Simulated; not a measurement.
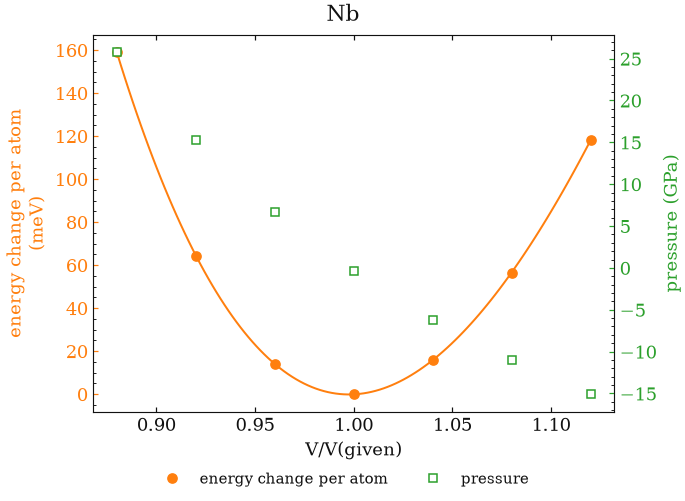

Energy change per atom and pressure against V/V(given) for Nb, space group Fm-3m (No. 225).

V(given) is 18.79 Å³/atom.

A third-order Birch–Murnaghan fit gives V0 = 18.75 Å³/atom, B0 = 161 GPa and B′ = 3.7. The energy change per atom is 159 meV at V/V(given) 0.88 and 118 meV at 1.12; the lowest computed point is at V/V(given) 1.00 (0 meV). The pressure falls from 25.75 GPa at V/V(given) 0.88 to −15.12 GPa at 1.12, and changes sign near 1.00.

How it was computed, with an electronic-structure code: plane-wave DFT, scalar-relativistic PAW made under PBE with cores redone for the functional, no dispersion; the given relaxed cell is scaled uniformly, energy at zero smearing counts from the unscaled cell, pressure at the given Fermi-Dirac smearing is positive in compression. Level: PBE, spin-polarised. The state reached is without moments.

```csv
setting,value
wave cutoff,420 eV
smearing width,0.05 eV
k mesh,14×14×14
```

Cell as given: a = 2.984 Å, b = 2.984 Å, c = 2.984 Å, α = 60.00°, β = 60.00°, γ = 60.00°; 1 atom.

Limits of the calculation: search for a lower magnetic state is off.

Timing: 7 timed runs behind this (PBE equation of state) needed 1 to 1.6 s of wall time each (median 1.3 s), on 2 threads of AMD EPYC 9R45 (Zen 5). Launch command: `dft run input.yaml --threads 2 --pin off --max-ram 6144MiB --backend cpu --events-out ev --progress --plain --runs-dir out`. The hosts were shared, and the program was a development build.
